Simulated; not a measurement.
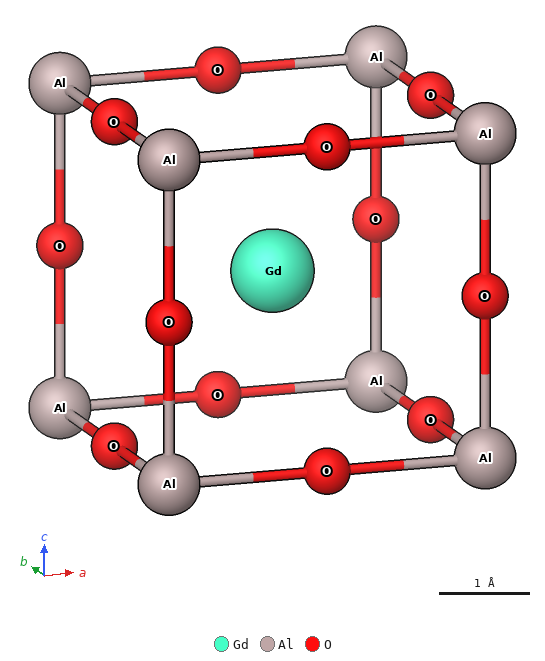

Lattice vibrations of a crystal of GdAlO$_{3}$ (a generated structure), at the zone centre. The picture is a ball-and-stick view of the cell of the calculation, seen slightly off an axis. Only the shorter bonds are drawn.

The calculation used DFT PBE, scalar-relativistic, plane waves, PAW.

The input:
```yaml
crystal:
  lattice:
    - [3.73719197, 0.0, 0.0]
    - [0.0, 3.73719197, 0.0]
    - [0.0, 0.0, 3.73719197]
  atoms:
    - { symbol: Gd, position: [0.5, 0.5, 0.5], spin: 7.57 }
    - { symbol: Al, position: [0.0, 0.0, 0.0] }
    - { symbol: O, position: [0.5, 0.0, 0.0] }
    - { symbol: O, position: [0.0, 0.5, 0.0] }
    - { symbol: O, position: [0.0, 0.0, 0.5] }
basis:
  ecutwfc: 420
kpoints:
  mp_grid: { grid: [8, 8, 8] }
hamiltonian:
  xc: pbe
scf:
  occupations: { method: gaussian, width: 0.02 }
output:
  eigenvalues: true
  populations: true
magnetization:
  spin_polarized: true
phonons:
  method: dfpt
  dielectric: true
  rigid_motions: translations
  eigenvectors: true
  qmesh: [2, 2, 2]
  temperatures: { t_max: 1000, t_step: 100 }
  qpath:
    path:
      - [[0.0, 0.0, 0.0], [0.0, 0.5, 0.0], [0.5, 0.5, 0.0], [0.0, 0.0, 0.0], [0.5, 0.5, 0.5], [0.0, 0.5, 0.0]]
      - [[0.5, 0.5, 0.5], [0.5, 0.5, 0.0]]
    npoints: 8
```

Run as
```bash
dft run input.yaml --threads 1 --pin off --max-ram 2560MiB --backend cpu --events-out ev --progress --plain --runs-dir out
```

Frequencies are those without the non-analytic (LO–TO) term.

Which optical modes does it have, at what frequencies, and is it stable there?

The calculation's cell holds 5 atoms, so there are 12 optical modes, in 4 levels. The optical modes span 3T₁u + T₂u. One level is unstable (imaginary frequency).

```tsv
level	symmetry	frequency (cm⁻¹)	activity
1	T₁u	40i	infrared-active
2	T₂u	228	silent
3	T₁u	413	infrared-active
4	T₁u	723	infrared-active
```

The modes drawn as arrows (one member of each degenerate set):

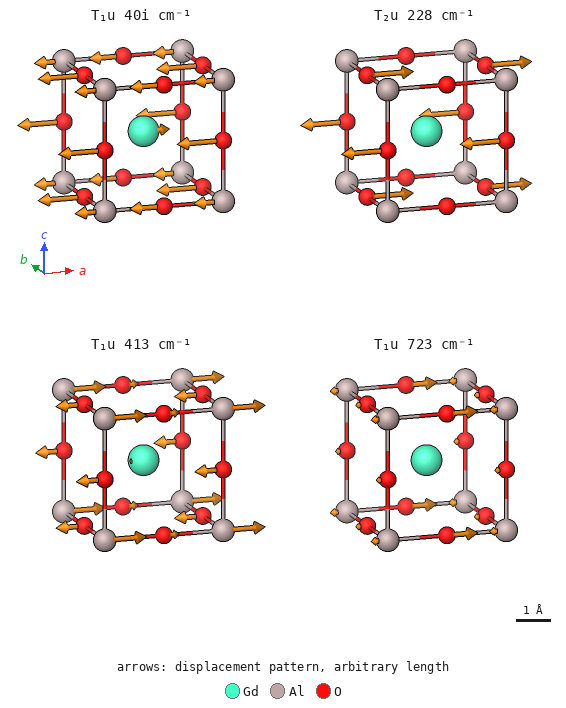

The PBE phonon run behind this took 8.7 min on one thread of Intel Xeon 6975P-C (Granite Rapids), with a peak memory of 1.7 GiB. The host was shared, and the program was a development build.
